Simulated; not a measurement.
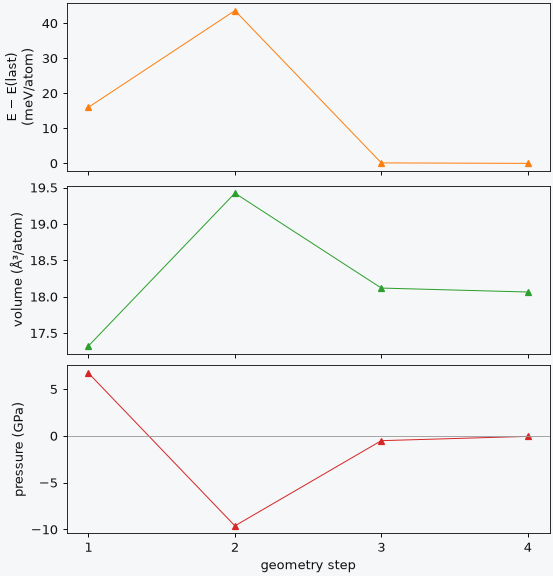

History of a geometry optimisation. TaTi (R-3m, 2 atoms in the cell); DFT PBE, scalar-relativistic, plane waves, PAW; cutoff 420 eV, 6×6×6 k-mesh, Gaussian smearing of 0.1 eV. Atoms and cell relax. A closing SCF on a freshly chosen basis isn't drawn.

The optimisation met its thresholds at geometry 4, counting the start as the first. The energy fell by about 16 meV/atom from the first step to the last. Step 2 went uphill and was rejected by the line search. All forces vanish by symmetry, so only the cell moves. The volume grows from 17.3 to 18.1 Å³ per atom (+4 %), overshooting to 19.4 at step 2, as the pressure goes from 6.7 GPa to about 0 GPa.

The PBE cell relaxation behind this (2 atoms in its input) took 7.1 s (wall time) on one thread (processor not recorded). The program was a development build.
